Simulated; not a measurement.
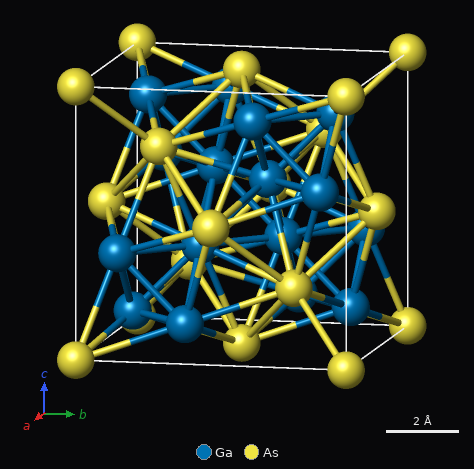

The crystal in a ball-and-stick representation, seen slightly off an axis. The frame is the conventional unit cell; atoms at its boundary are shown with their periodic copies. Cell: a = 7.80 Å, b = 7.80 Å, c = 7.80 Å, α = 90.00°, β = 90.00°, γ = 90.00°.

It goes back to a structure type filled with these elements by a generator (whether the compound takes this form wasn't checked). Earlier steps of the study may have refined or changed the cell and positions. A calculation with the program used it as input.

**Caption:**

It has the composition Ga₂As. Space group: Fd-3m (No. 227). Lattice: face-centred cubic. It belongs to the family called cubic Laves phase (C15, MgCu₂ type). One cell contains 16 Ga, 8 As, 24 atoms in all. About every Ga there are six Ga and six As (about 2.8 Å to Ga, 3.2 Å to As). Each As atom has twelve Ga and four As (about 3.2 Å to Ga, 3.4 Å to As) around it. The bonds build a three-dimensional framework.

Level of theory and settings: DFT PBE, scalar-relativistic, plane waves, PAW, a kinetic-energy cutoff of 420 eV, k-points about 0.17 Å⁻¹ apart, Gaussian smearing of 0.1 eV, no spin polarisation.

**What does the calculation say: metal or gapped?**

No gap: in this calculation bands cross the Fermi level.

**List the Bader charges.**

Ga +0.14 e; As -0.28 e.

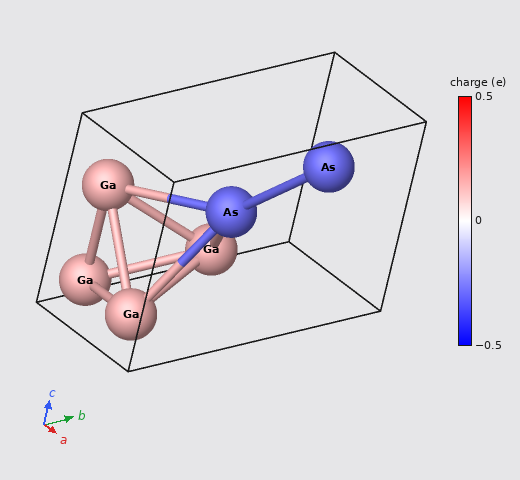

The atoms coloured by those charges. The run's cell of 6 atoms is drawn, so axes and origin can differ from the first picture.

**Does this geometry sit at a stationary point of the energy?**

Yes. All forces vanish to within 0.01 eV/Å. The pressure is 0.0 GPa, close to zero.

The PBE single point behind this (6 atoms in its input) took 33 s on one thread of AMD EPYC 9R45 (Zen 5), with a peak memory of 0.62 GiB. The command was `dft run input.yaml --threads 1 --pin off --max-ram 2560MiB --backend cpu --events-out ev --progress --plain --runs-dir out`. The host was shared with other jobs. The program was a development build.
